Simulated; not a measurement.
Al33N31: several calculations on one system

## 1. Relaxation

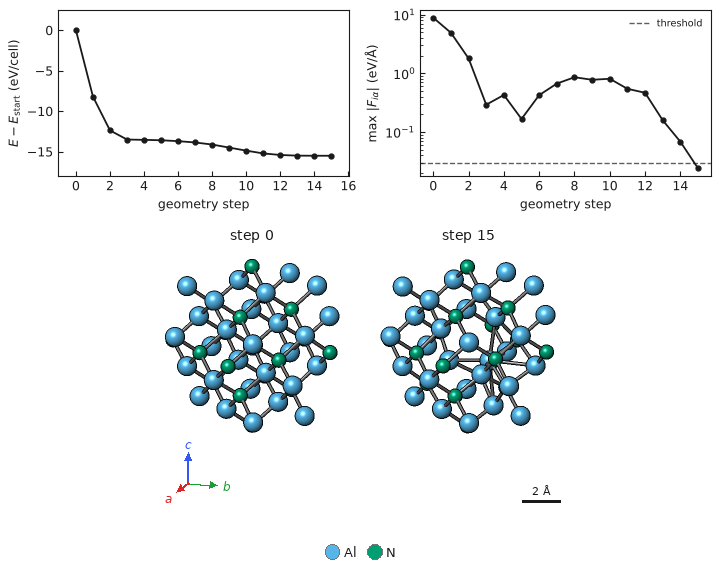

First and last geometry of a relaxation of a defect cell of composition Al33N31 (cell charge +3), with the history of the run. A ball-and-stick model of the atoms within 5.0 Å of the atom that moves most (axes of the cell of the calculation (origin shifted)), seen slightly off an axis.

Level of theory: DFT, PBEsol, PAW, plane waves. Set-up: plane-wave cutoff 420 eV; k-point mesh 1 × 1 × 1; mesh shifted by (0.25, 0.25, 0.25); collinear spin; atoms relaxed in a fixed cell; force threshold 0.03 eV/Å; at most 80 steps.

Question: Read the history and describe the run.

Answer: It converged. The energy falls by 15.504 eV per cell of the calculation in 15 geometry steps. The largest force component goes from 8.9 to 0.024 eV/Å. The largest move is that of an Al atom, 1.64 Å along [−1 1 −1]. By element the largest moves are Al 1.64 Å, N 0.17 Å. The lattice vectors keep their values. Some distances before and after: Al–Al 1.865 → 3.657 Å, Al–N 3.161 → 1.915 Å, Al–N 3.130 → 1.909 Å, Al–Al 3.653 → 2.508 Å. New near contacts form, among them: Al–N (3.12 → 1.91 Å), Al–N (3.13 → 1.91 Å), Al–N (3.16 → 1.92 Å). Among the angles between lasting bonds that change: N–Al–N 106.6° → 123.4°, N–Al–N 107.3° → 123.5°, Al–Al–Al 111.4° → 95.3°.

Limits of the set-up: the cell is charged, on a uniform background, and energies carry no finite-size correction.

## 2. Relaxation

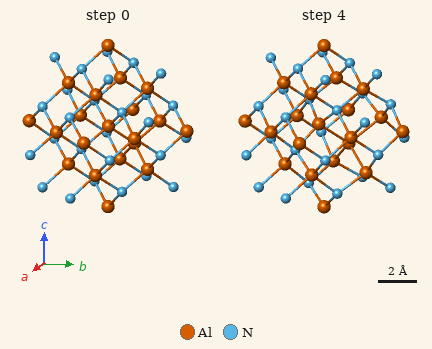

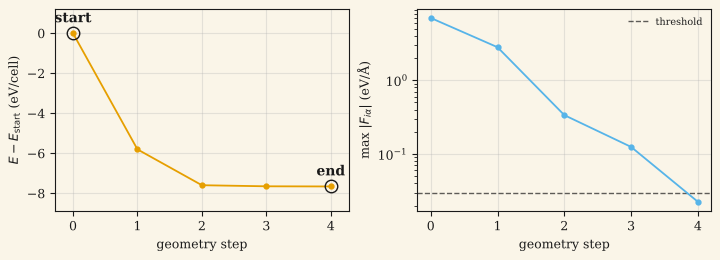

First and last geometry of a relaxation of a defect cell of composition Al33N31 (cell charge −1), with the history of the run. A ball-and-stick model of the atoms within 5.0 Å of the atom that moves most (axes of the cell of the calculation (origin shifted)), seen slightly off an axis.

Level of theory: DFT, PBEsol, PAW, plane waves. (plane-wave cutoff 420 eV; k-point mesh 1 × 1 × 1; mesh shifted by (0.25, 0.25, 0.25); collinear spin; atoms relaxed in a fixed cell; force threshold 0.03 eV/Å; at most 80 steps)

### Read the history and describe the run.

It converged. The largest move is that of an Al atom, 0.39 Å roughly along [2 −2 1]. Largest moves by element: Al 0.39 Å, N 0.17 Å. The cell stays as it was. Near-neighbour distances that change, for instance: Al–Al 1.882 → 2.279 Å, Al–Al 1.867 → 2.251 Å, Al–Al 1.965 → 2.235 Å, Al–N 1.813 → 1.893 Å. Bond angles that change, for instance: Al–Al–N 112.2° → 97.8°, Al–Al–N 110.3° → 97.4°, Al–N–Al 112.8° → 100.1°. After 4 geometry steps the energy has fallen by 7.655 eV per cell of the calculation. Largest force component: 7 eV/Å at the start, 0.022 eV/Å at the end.

Limits of the set-up: the cell is charged, on a uniform background, and energies carry no finite-size correction.

## 3. Defect

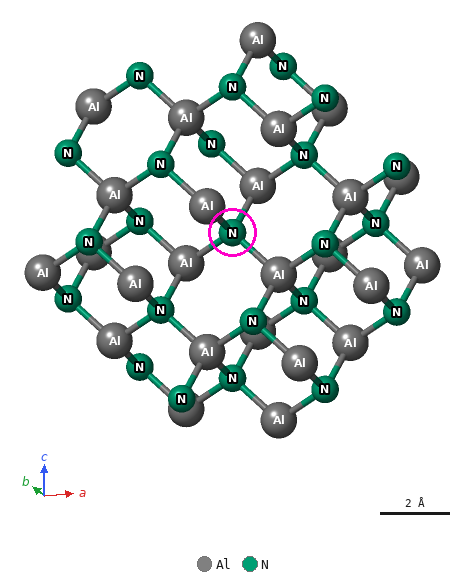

Perfect AlN. Style: ball-and-stick. Shown: the atoms within 6.0 Å of one point, in a slice 5.0 Å thick across the line of sight, slightly off an axis.

Theory: DFT, PBEsol, PAW, plane waves. Settings: plane-wave cutoff 420 eV; k-point mesh 1 × 1 × 1; mesh shifted by (0.25, 0.25, 0.25); no spin polarisation. Fermi-Dirac smearing of 0.01 eV. A uniform background neutralises the charged cell. The axes drawn are those of the host's conventional cell.

A nitrogen atom is replaced by aluminium at the ringed place, in charge state +2. The supercell has 64 sites, and the atoms are relaxed at the host's cell.

Question: How do the neighbours respond?

Answer: In the host the N atom has 4 Al at 1.90 Å; the Al atom ends with 3 N at 1.91 to 1.92 Å, 1 Al at 2.27 Å. Of the host's atoms, an aluminium atom moves furthest from its site, by 0.36 Å. The Al atom itself moves about 1.70 Å from where it was put, the exact value depending on how a shift of the host is counted.

The relaxed defect, seen from the same direction:

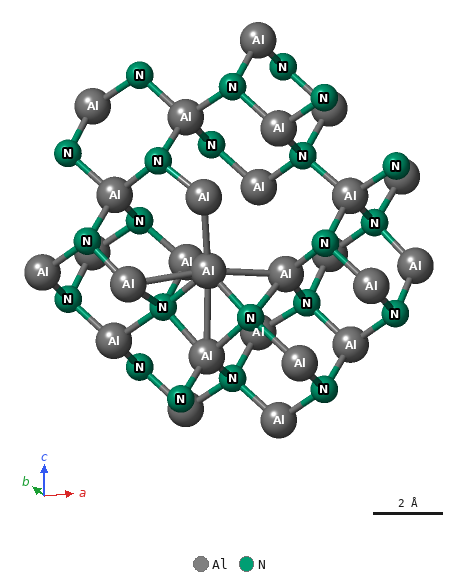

Limits of the set-up: the cell is charged, on a uniform background, and energies carry no finite-size correction.

Cost: 3 timed runs behind this (PBEsol relaxation; inputs of 64 atoms) needed 71 s to 2.3 min of wall time each, on 7 threads of Arm Neoverse V2. Launch command: `dft run in.yaml --threads 7 --pin off --max-ram 13300MiB --runs-dir r --events-out ev --progress --plain`. The machines were shared, so the times are rough. The program was a development build.
